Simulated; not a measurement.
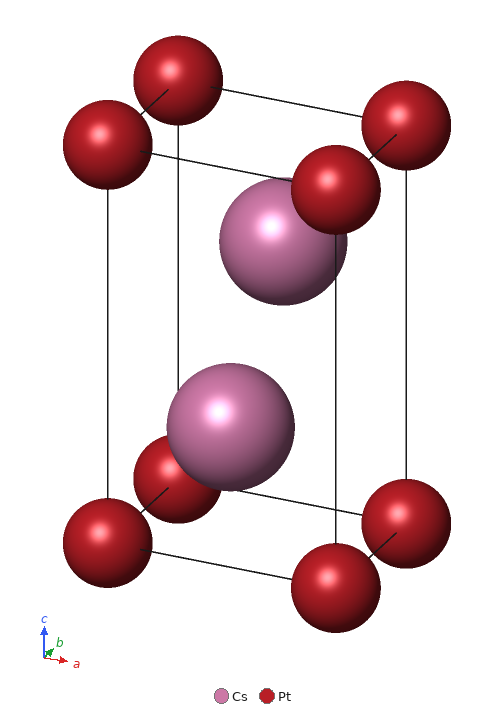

Spheres-only drawing of the structure, looking slightly off an axis. The conventional unit cell is drawn as a box.

Cs2Pt, space group P-3m1 (No. 164), a = 5.267 Å, b = 5.267 Å, c = 6.875 Å, α = 90.00°, β = 90.00°, γ = 120.00°. The structure was taken from a structure type filled with these elements by a generator (whether the compound takes this form wasn't checked). Earlier steps of the study may have refined or changed the cell and positions. It went into a calculation with the program.

This one geometry was computed with an electronic-structure code (DFT, plane waves, PAW) at three levels of theory: PBE, PBE with spin-orbit coupling and r2SCAN.

How does the band gap change with the level of theory?

PBE with spin-orbit coupling: a gap of 0.57 eV, indirect; PBE: a gap of 0.92 eV, indirect; r2SCAN: a gap of 1.08 eV, indirect.

Collect the results in a table.

| level | cutoff (eV) | k-mesh of the run's cell | gap (eV) | pressure (GPa) |
| --- | --- | --- | --- | --- |
| PBE | 420 | 6×6×4 | 0.92 | 0.0 |
| PBE with spin-orbit coupling | 420 | 6×6×4 | 0.57 | 0.0 |
| r2SCAN | 500 | 6×6×4 | 1.08 | -0.3 |

Gaps are taken on the k-mesh, the band path or extra points of each run.

Wall time of the runs with 3 atoms in the input: PBE single point, 75 s; r2SCAN single point, 90 s; PBE single point with spin-orbit coupling, 2.2 min. They ran on one thread of Intel Xeon Platinum 8259CL (Skylake/Cascade Lake). This isn't a like-for-like benchmark. The hosts were shared, so the times are rough. The program was a development build.
